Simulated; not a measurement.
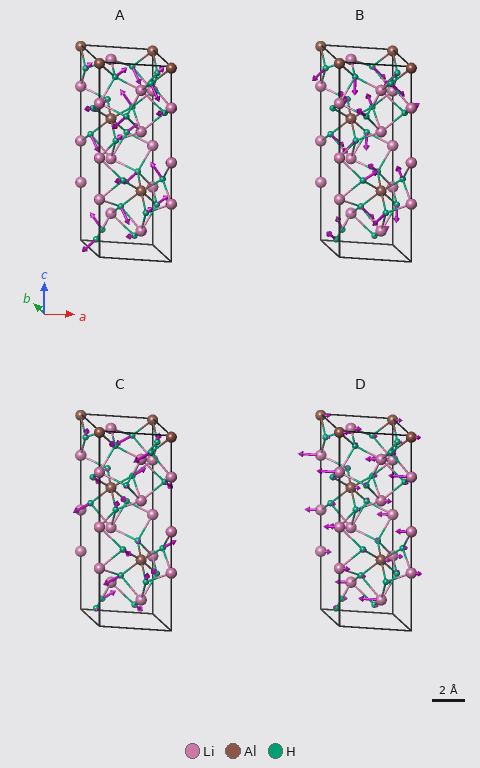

Four optical modes of solid Li₃AlH₆ (a generated structure) at the zone centre, in no order (one member of each degenerate set). Displacements are drawn as purple arrows; their common scale and sign are arbitrary. Style: ball-and-stick. Shown: the conventional cell (3 times the calculation's cell), from a free direction. Lengths and directions refer to the drawn axes.

The calculation used DFT PBE, scalar-relativistic, plane waves, PAW. Settings: plane-wave cutoff 420 eV; k-point mesh 6 × 6 × 6; occupations fixed; no spin polarisation.

Frequencies are those without the non-analytic (LO–TO) term.

> Rank the modes by frequency, softest first.

D (262 cm⁻¹), A (599 cm⁻¹), B (1068 cm⁻¹), C (1236 cm⁻¹). D, E: The kinetic energy is shared as Li 80 %, Al 19 %, H 1 %. A, E: The Al atoms hardly move; the kinetic energy is shared as H 97 %, Li 2 %, Al 1 %. B, A: The Li and Al atoms hardly move. C, E: The Li and Al atoms hardly move; it stretches the Al–H bonds (1.77 Å).

Timing: the PBE phonon run behind this needed 5.3 min on 4 threads of Arm Neoverse V1, with a peak memory of 0.97 GiB. The command was `dft run input.yaml --threads 4 --pin off --max-ram 8192MiB --backend cpu --events-out ev --progress --plain --runs-dir out`. The host was shared with other jobs. The program was a development build.
